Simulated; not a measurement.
Single-point calculation, with input and output: GaAs

System: GaAs (2 atoms in the cell).
Method: DFT PBEsol, scalar-relativistic, plane waves, PAW, no spin polarisation.

The structure was built on a prototype by a generator; it need not be a known phase. Figures and captions count atoms from 1; the log counts them from 0 in places.

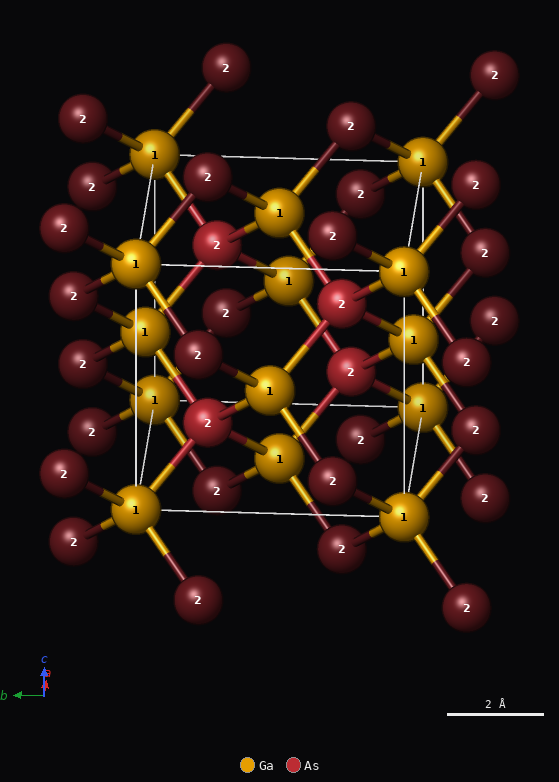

The input geometry (ball-and-stick view of the cell 4 times as large as that of the calculation, set on its symmetry axes, seen at an oblique angle; neighbours outside the cell are drawn fainter; atoms are numbered from 1 in the order of the input). Near neighbours in the crystal (not all of them lie inside the picture): Ga has 4 As at 2.45 Å; As has 4 Ga at 2.45 Å.

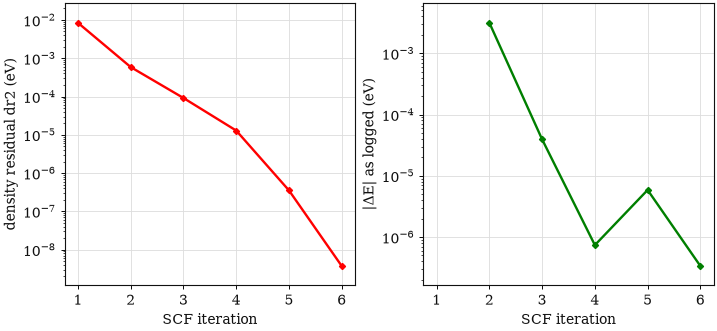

Convergence of the self-consistent field: density residual dr2 and size of the energy change against the SCF iteration. The residual falls at every step.

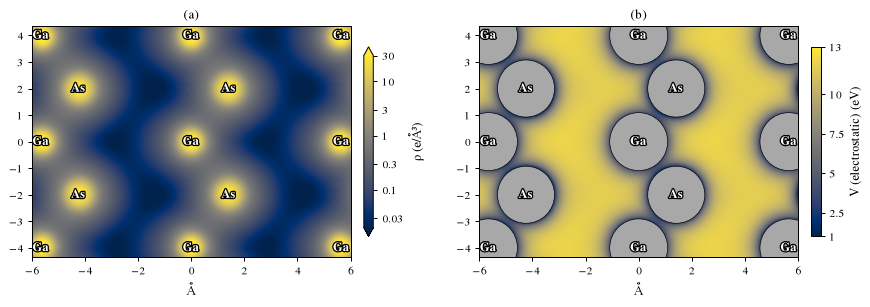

(a) valence charge density (pseudo); (b) electrostatic potential energy of an electron on the (011) plane of the conventional cell. Grey discs, where drawn, cover atomic cores. The section cuts through Ga and As sites. Ga–As (2.45 Å): ρ is about 0.49 e/Å³ halfway. Away from the nuclei the density in this plane falls to 0.02 e/Å³ at its lowest. Outside the cores the potential energy rises away from the atoms and is highest about 2.4 Å from the nearest atoms; outside the discs it spans about 11 eV, and its zero is arbitrary. The fields are those of the smooth PAW valence density.

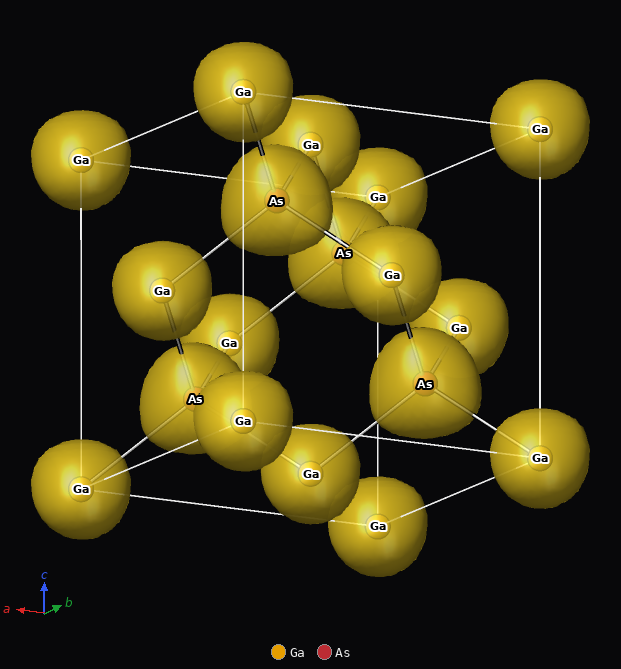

Isosurface of the valence pseudo-density at 0.6 e/Å³ (yellow), seen at an oblique angle. Sticks mark near contacts. The outline is the cell set on symmetry axes. At this value the density breaks into separate islands; it holds about 75 % of the electrons treated as valence (semicore included). It is pinched off along the Ga–As (2.45 Å) contacts. On the grid the lowest density along these lines, outside the cores, is 0.48 e/Å³ (Ga–As, 2.45 Å).

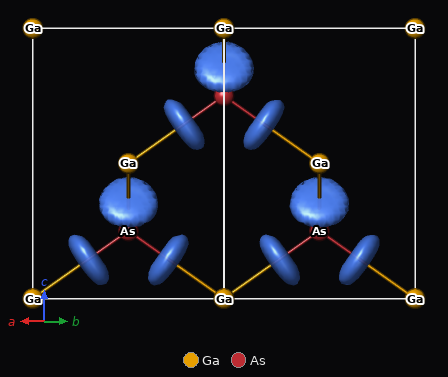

Isosurface of the electron localisation function at 0.7 (blue), seen along [110]. Only the valence region is drawn (cores and ρ < 0.01 e/Å³ removed). Sticks mark near contacts. The outline is the cell set on symmetry axes.

The input that produced these results follows, with the program's output.

**Input file**
```yaml
crystal:
  lattice:
    - [0.0, 2.8291375179, 2.8291375179]
    - [2.8291375179, 0.0, 2.8291375179]
    - [2.8291375179, 2.8291375179, 0.0]
  atoms:
    - { symbol: Ga, position: [0.0, 0.0, 0.0] }
    - { symbol: As, position: [0.25, 0.25, 0.25] }
basis:
  ecutwfc: 420
kpoints:
  mp_grid: { grid: [12, 12, 12] }
  band_path:
    path:
      - [0.0, 0.0, 0.0]
      - [-0.5, -0.5, 0.0]
      - [-0.375, -0.375, 0.25]
      - [-0.375, 0.0, 0.375]
      - [0.0, 0.0, 0.5]
      - [-0.5, -0.25, 0.25]
    npoints: 1
hamiltonian:
  xc: pbesol
scf:
  occupations: { method: gaussian, width: 0.02 }
  n_extra_bands: 4
output:
  forces: true
  stress: true
  eigenvalues: true
  write_density: true
  write_potential: true
  elf: true
  volumetric_format: npy
```

Launch command:
```bash
dft run input.yaml --threads 1 --pin off --max-ram 2560MiB --backend cpu --events-out ev --progress --plain --runs-dir out
```

**Log**
```
scf.n_extra_bands = 4 over 14 filled bands (N_el = 28.0): the run solves 18 bands
Engine: dft, x86_64-unknown-linux-gnu
Pseudopotentials: kind: paw
Pseudopotential: Ga, paw, valence charge 13, recommended cutoff 420 eV (normal), Ga.paw
Pseudopotential: As, paw, valence charge 15, recommended cutoff 420 eV (normal), As.paw
Functional definition: PBEsol
  exchange = pbesol_x
  correlation = pbesol_c
Crystal: 2 atoms, lattice volume = 45.289 Å³
Basis set: ecut = 420 eV, 893 PW (Γ), exchange–correlation on 54×54×54 points (8 copies of the dense FFT grid, shifted against one another)
Bands: 18, of which v1, the nominal top of the filled ones, is band 14 counted from 1 (13 counted from 0)
Symmetry: 24 space group operations
Space group: F-43m (ITA 216), of the structure as read, at distance tolerance 3.6e-5 Å
k-points: 72 of 1728 (time reversal used)
Non-local potential: Ga, projectors of the file, l = 0: 2, l = 1: 2, l = 2: 3, l = 3: 1
Non-local potential: As, projectors of the file, l = 0: 2, l = 1: 2, l = 2: 3, l = 3: 1
PAW form: soft (Blöchl's): semilocal exchange-correlation on the pseudo side does not see the compensation charge
PAW frozen core: Ga, regenerated for the run's functional, and the local potential with it (the file was generated under x = pbe(κ = 0.804, μ = 0.2195149727645171), c = pbe(β = 0.06672455060314922))
PAW frozen core: As, regenerated for the run's functional, and the local potential with it (the file was generated under x = pbe(κ = 0.804, μ = 0.2195149727645171), c = pbe(β = 0.06672455060314922))
PAW one-centre angular grid: Ga, 590 points (default); XC on 64 Gauss nodes
PAW one-centre angular grid: As, 590 points (default); XC on 64 Gauss nodes
Initial density: superposition of atomic densities (neutral atoms: chi_scale 0, normalization atom), corrected by the library's trained network
Initial wavefunctions: pseudopotential atomic-orbital guess
Functional: x = pbesol(κ = 0.804, μ = 0.12345679012345678), c = pbesol(β = 0.046)
SCF iter   1: F=—  HF=-8556.862996 eV  |F-HF|=—  |Δ(HF+E_count)|=         —  Δρ=3.42e-3  dr2=8.41e-3  ethr=1.77e-3  ⟨swp⟩=6.0  Hψ=6055  notcnv=0
preconditioner: auto → none  [insulator: Δε(μ)=0.411 eV  Ē_g=15.388 eV  σ=0.020 eV  W_gap=1.00  n_scr=14 (ndim 8)  ℏωp=23.4 eV  f_vac=0.089  D(μ)=0.00/eV (n_scr^D=0)  ε∞_Penn≈3.3]
SCF iter   2: F=—  HF=-8556.859861 eV  |F-HF|=—  |Δ(HF+E_count)|=   3.14e-3  Δρ=1.19e-3  dr2=5.87e-4  ethr=3.00e-5  ⟨swp⟩=2.1  Hψ=2491  notcnv=0
SCF iter   3: F=—  HF=-8556.859900 eV  |F-HF|=—  |Δ(HF+E_count)|=   3.93e-5  Δρ=4.43e-4  dr2=9.15e-5  ethr=2.10e-6  ⟨swp⟩=2.0  Hψ=2158  notcnv=0
SCF iter   4: F=—  HF=-8556.859901 eV  |F-HF|=—  |Δ(HF+E_count)|=   7.39e-7  Δρ=2.16e-4  dr2=1.29e-5  ethr=3.27e-7  ⟨swp⟩=2.0  Hψ=1944  notcnv=0
SCF iter   5: F=—  HF=-8556.859907 eV  |F-HF|=—  |Δ(HF+E_count)|=   5.87e-6  Δρ=3.72e-5  dr2=3.53e-7  ethr=4.62e-8  ⟨swp⟩=2.0  Hψ=1944  notcnv=0
SCF iter   6: F=-8556.859907 eV  HF=-8556.859907 eV  |F-HF|=1.76e-10  |Δ(HF+E_count)|=   3.37e-7  Δρ=3.48e-6  dr2=3.74e-9  ethr=3.57e-10  ⟨swp⟩=8.9  Hψ=8401  notcnv=0
SCF 1 converged in 6 iterations: F = -8556.859907 eV  dr2 = 3.74e-9
  greatest PAW one-centre occupation: 0.999 electrons in one spin orbital (limit 2), on the As atom at site 1 (counted from 0), in its partial waves of l = 2
NSCF: frozen V_eff on 6 k-points
SCF converged after 6 iterations
Free energy (F): -8556.859907 eV
Harris-Foulkes:  -8556.859907 eV  (|F-HF|=1.76e-10)
Internal energy: -8556.859907 eV  (E = F + TS)
E sigma→0 (E₀):  -8556.859907 eV
Fermi energy:    8.228696 eV
--- Per-component energies (eV) ---
  E_band       = -317.040502
  E_kinetic    = 219.353229
  E_local      = -3922.338232  (includes V_loc(G=0)·N_el)
  E_nonlocal   = -242.313115
  E_hartree    = 1973.095690
  E_xc         = -147.232952
  E_vxc        = -137.417025  (∫ρ·V_xc dr)
  E_paw        = -3742.708084  (= ΣΔE_a)
  E_vpaw       = -180.519960  (= ΣTr[D̂ρ^β])
  E_aug_tail   = -0.000137  (compensation charges beyond the density's cutoff)
  E_ewald      = -2696.545712
  E_core_change = 1.829407  (= ΣΔE_core)
  E_smearing   = -0.000000  (= −TS)
  E_closure    = 0.000000  (closes the sum)
  Σ components = -8556.859907   (vs F -8556.859907, Δ=0.00e0)
--- Forces (eV/Å), atoms counted from 1 ---
  atom   1  Ga     0.00000000    -0.00000000     0.00000000
  atom   2  As    -0.00000000     0.00000000    -0.00000000
  max |Σ_I F_I| component: 1.67e-16 eV/Å
--- Stress (GPa, compression-positive) ---
        0.037753       0.000000      -0.000000
       -0.000000       0.037753       0.000000
       -0.000000       0.000000       0.037753
  P = ⅓ Tr σ = 0.0378 GPa (0.378 kbar)
--- Band table (eV; the first three rows and the last of 72) ---
  k-point 0: bands = ["-27.1515", "-27.1515", "-27.1515", "-27.1416", "-27.1416", "-6.7615", "-6.7615", "-6.7615", "-6.6827", "-6.6827", "-4.7188", "8.0161", "8.0161", "8.0161", "8.4403", "11.7168", "11.7168", "11.7168"]
  k-point 1: bands = ["-27.1514", "-27.1514", "-27.1514", "-27.1416", "-27.1416", "-6.7680", "-6.7599", "-6.7599", "-6.6828", "-6.6828", "-4.6369", "6.7747", "7.9022", "7.9022", "9.3098", "11.8575", "11.8859", "11.8859"]
  k-point 2: bands = ["-27.1514", "-27.1512", "-27.1512", "-27.1415", "-27.1415", "-6.7846", "-6.7556", "-6.7556", "-6.6830", "-6.6830", "-4.3983", "5.2796", "7.6348", "7.6348", "9.5828", "12.2635", "12.2635", "12.6255"]
  k-point 71: bands = ["-27.1512", "-27.1508", "-27.1497", "-27.1417", "-27.1410", "-6.8616", "-6.7301", "-6.7173", "-6.6935", "-6.6792", "-2.1603", "1.3805", "4.4602", "4.6521", "12.5996", "12.6457", "13.3552", "13.9683"]
```

**Key numbers**

| quantity | value |
| --- | --- |
| outcome | converged |
| space group (tolerance 0.01 Å) | F-43m (216) |
| electrons treated | 28 |
| free energy | −8556.8599 eV |
| Fermi energy | 8.229 eV |
| gap on the k-point mesh | 0.42 eV |
| gap on the band path | 0.42 eV |
| pressure | 0.04 GPa |
| largest force (length of the vector) | under 0.001 eV/Å |
| hardware | 1 thread of Intel Xeon (Granite Rapids), 32 GiB of memory available, shared host |
| wall time | 5 s |
| peak memory | 0.43 GiB |
